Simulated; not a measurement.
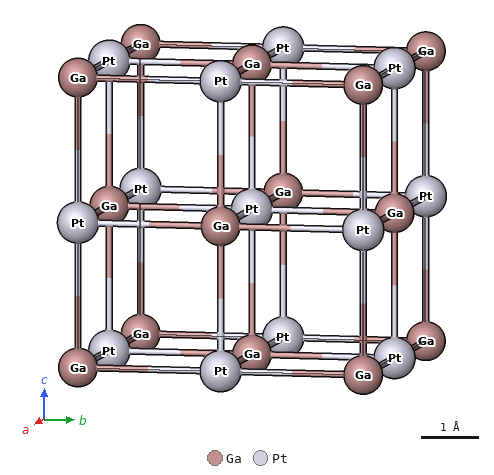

A ball-and-stick rendering, viewed slightly off an axis. The wireframe shows the conventional unit cell. Cell: a = 5.17 Å, b = 5.17 Å, c = 5.17 Å, α = 90.00°, β = 90.00°, γ = 90.00°.

The structure comes from a structure type filled with these elements by a generator (whether the compound takes this form wasn't checked). Earlier steps of the study may have refined or changed the cell and positions. A calculation with the program used it as input.

State composition, symmetry and coordination.

The stoichiometry is GaPt. It is face-centred cubic, space group Fm-3m (No. 225). Among the common structure types it is rock salt (NaCl type). The cell comprises 4 formula units: 4 Ga, 4 Pt. Each Ga atom is coordinated by six Pt in an octahedral arrangement at about 2.6 Å. The coordination shell of Pt holds six Ga in an octahedral arrangement at about 2.6 Å. The bonds build a three-dimensional framework.

Level of theory and settings: DFT PBE, scalar-relativistic, plane waves, PAW, a plane-wave cutoff of 420 eV, k-points about 0.12 Å⁻¹ apart, Gaussian smearing of 0.1 eV, no spin polarisation.

Is the electronic structure metallic or gapped?

No gap: in this calculation bands cross the Fermi level.

How are the electrons shared out in a Bader analysis?

Ga +0.75 e; Pt -0.75 e.

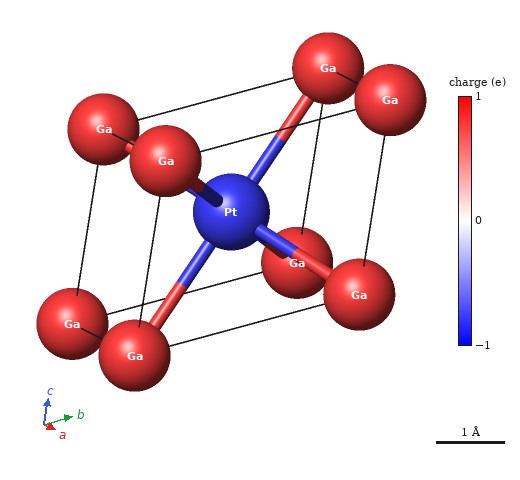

The atoms coloured by those charges. The run's cell of 2 atoms is drawn, so axes and origin can differ from the first picture.

Do the forces and the stress vanish for this geometry?

Yes. All forces vanish to within 0.01 eV/Å. The pressure is 0.0 GPa, close to zero.

Time and hardware: the PBE single point behind this (2 atoms in its input) took 74 s (wall time) on one thread of Intel Xeon at 2.5 GHz (Skylake/Cascade Lake), with a peak memory of 0.46 GiB. Command: `dft run input.yaml --threads 1 --pin off --max-ram 2560MiB --backend cpu --events-out ev --progress --plain --runs-dir out`. The host was shared with other jobs. The program was a development build.
